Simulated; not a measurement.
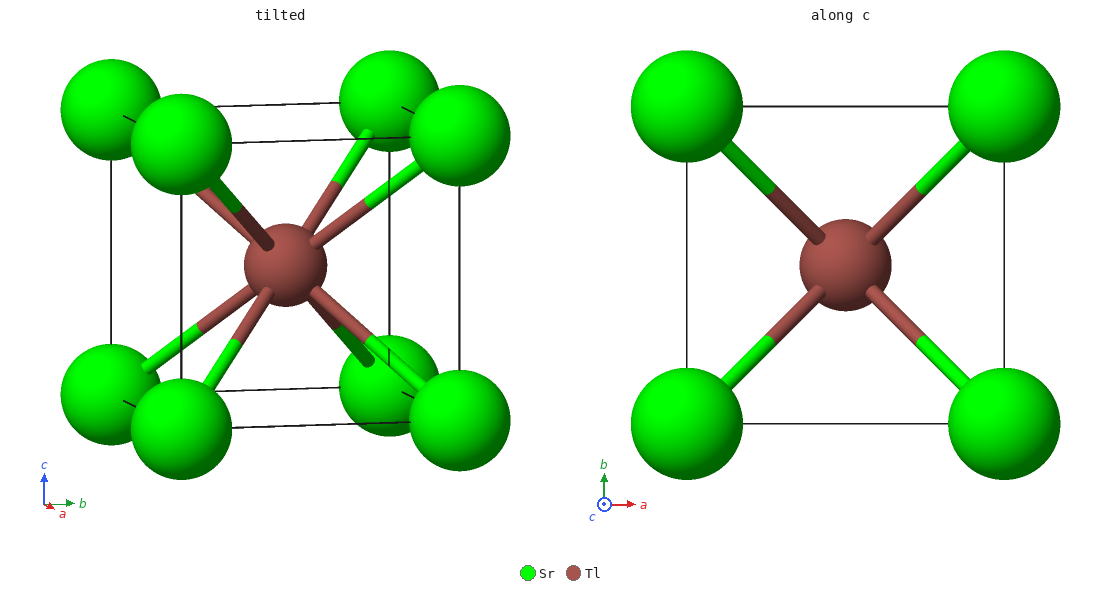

Ball-and-stick drawing of the structure, looking slightly off an axis and along the c axis. Atoms at the boundary of the conventional unit cell (the box) are drawn once for each face, edge or corner they touch.

SrTl, caesium chloride (CsCl, B2) type, space group Pm-3m (No. 221), a = 4.111 Å, b = 4.111 Å, c = 4.111 Å, α = 90.00°, β = 90.00°, γ = 90.00°. The initial geometry was a structure type known for this compound. Earlier steps of the study may have refined or changed the cell and positions. A calculation with the program used it as input.

This one geometry was computed with an electronic-structure code (DFT, plane waves, PAW) at five levels of theory: r2SCAN, PBE with spin-orbit coupling, PBE, LDA and PBEsol.

Question: Which level gives the highest pressure at this volume, and what does that say about its equilibrium volume?

Answer: Highest: PBE with spin-orbit coupling (-0.4 GPa) and PBE (0.0 GPa), which points to the largest equilibrium volume. Lowest, with the smallest volume: LDA (-3.2 GPa). Levels within 0.5 GPa of each other can't be told apart.

Question: How does the band gap change with the level of theory?

Answer: All levels give a metal.

Question: Collect the results in a table.

Answer:
| level | cutoff (eV) | k-mesh of the run's cell | gap (eV) | pressure (GPa) |
| --- | --- | --- | --- | --- |
| r2SCAN | 500 | 8×8×8 | metal | -1.0 |
| PBE with spin-orbit coupling | 420 | 8×8×8 | metal | -0.4 |
| PBE | 420 | 8×8×8 | metal | 0.0 |
| LDA | 420 | 8×8×8 | metal | -3.2 |
| PBEsol | 420 | 8×8×8 | metal | -1.8 |

Gaps are taken on the k-mesh, the band path or extra points of each run.

Wall times with 2 atoms in the input: PBE single point, 1.4 s; LDA single point, 1.7 s; PBEsol single point, 1.8 s; r2SCAN single point, 4.5 s; PBE single point with spin-orbit coupling, 12 s. They ran on 2 threads of Arm Neoverse V1. Launch command: `dft run input.yaml --threads 2 --pin off --max-ram 2662MiB --backend cpu --events-out ev --progress --plain --runs-dir out`. This isn't a like-for-like benchmark. The hosts were shared, and the program was a development build.
